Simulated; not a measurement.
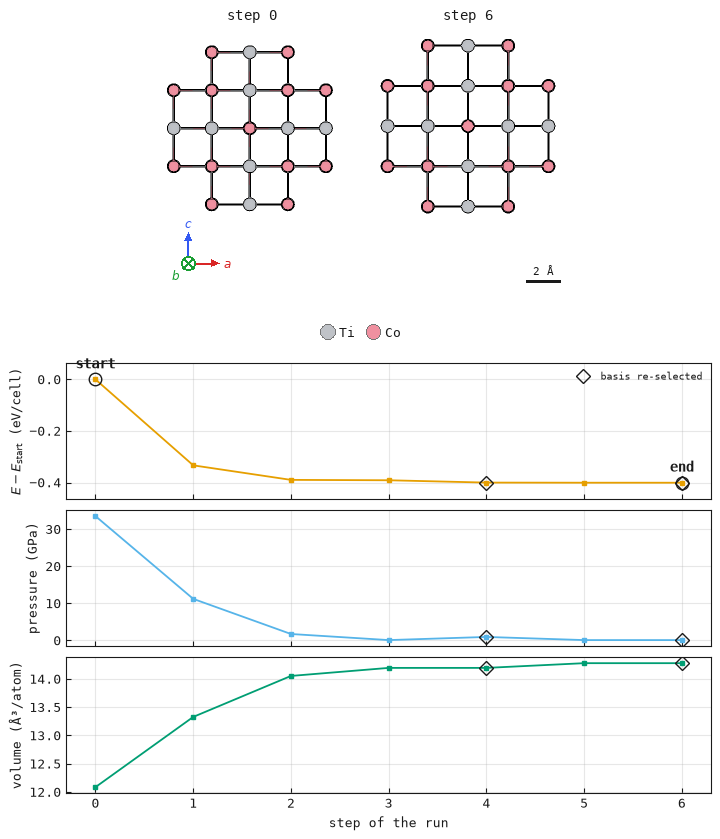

First and last geometry of a relaxation of a crystal of TiCo (a generated structure, set up in Fm-3m) (coarse preliminary run), with the history of the run. The picture is a ball-and-stick view of the conventional cell (4 times the calculation's cell), seen along the b axis. Lengths and directions refer to the drawn axes.

Computed with an electronic-structure code, DFT PBE, scalar-relativistic, plane waves, PAW.

Input file:
```yaml
crystal:
  lattice:
    - [0.0, 2.29492316, 2.29492316]
    - [2.29492316, 0.0, 2.29492316]
    - [2.29492316, 2.29492316, 0.0]
  atoms:
    - { symbol: Ti, position: [0.0, 0.0, 0.0] }
    - { symbol: Co, position: [0.5, 0.5, 0.5], spin: 3.0 }
basis:
  ecutwfc: 420
kpoints:
  mp_grid: { grid: [6, 6, 6] }
hamiltonian:
  xc: pbe
scf:
  occupations: { method: gaussian, width: 0.1 }
  lower_state_search: "off"
output:
  forces: true
  stress: true
  eigenvalues: true
  populations: true
magnetization:
  spin_polarized: true
relax:
  adjacent_minimum: "off"
  f_tol: 0.04
  max_steps: 70
  cell: { stress_tol: 0.4 }
```

Run as
```bash
dft run input.yaml --threads 1 --pin off --max-ram 2560MiB --backend cpu --events-out ev --progress --plain --runs-dir out
```

> Did the run converge, and what did it change?

It converged. The atoms keep their places relative to the cell (all moves are under 0.005 Å). The volume changes by +18.1 %, with a = b = c 4.590 → 4.852 Å (+5.7 %). Among the contacts that change: Ti1–Co2 2.295 → 2.426 Å. The space group stays Fm-3m (No. 225). After 4 accepted moves (6 points after the start) the energy has fallen by 0.401 eV per cell of the calculation. All forces vanish by symmetry, so only the cell relaxes. Pressure: 33.53 GPa at the start and 0.10 GPa at the end. The SCF was repeated twice at an unchanged geometry on a basis and grid sized afresh for the cell, which shifted the energy by 9.0 meV per cell of the calculation at most. The program noted that the starting moments weren't kept.

Timing: the PBE cell relaxation behind this (2 atoms in its input) took 20 s (wall time) on one thread of Intel Xeon at 2.7 GHz, with a peak memory of 0.34 GiB. The host was shared with other jobs. The program was a development build.
